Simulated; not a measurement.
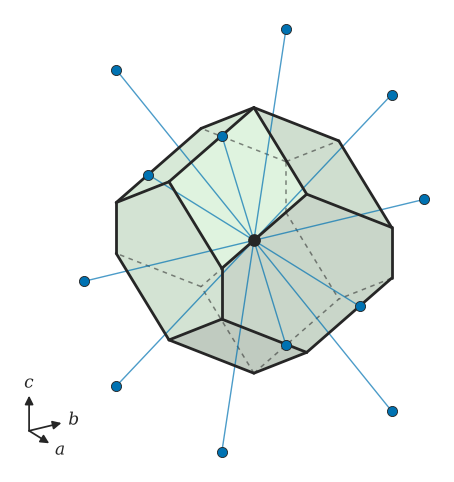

For Si, the end point of a relaxation with DFT PBEsol, scalar-relativistic, plane waves, PAW; the starting structure was generated, so it need not be a known form of this composition: the Wigner–Seitz cell of the crystal's lattice, with lines to the lattice points that define its faces. Geometry calculated from the standardised cell; symmetry tolerance 0.002 Å.

a = 2.554 Å, b = 2.554 Å, c = 4.383 Å, α = 90.00°, β = 90.00°, γ = 90.00°; space group I4/mmm (No. 139).

Which of Fedorov's five parallelohedra is it?

Answer. An elongated dodecahedron: 12 faces (8 with 4 edges, 4 with 6 edges), 28 edges, 18 vertices. Its volume is that of the primitive cell, 14.3 Å³.

Which lattice vectors do the faces bisect?

Answer.
| example | length (Å) | faces | edges of each | area (Å²) |
| --- | --- | --- | --- | --- |
| a | 2.55 | 4 | 6 | 3.7 |
| 1/2 a + 1/2 b + 1/2 c | 2.84 | 8 | 4 | 2.1 |

Timing: the PBEsol cell relaxation behind this took 2.5 min (wall time) on one thread (processor not recorded). The program was a development build.
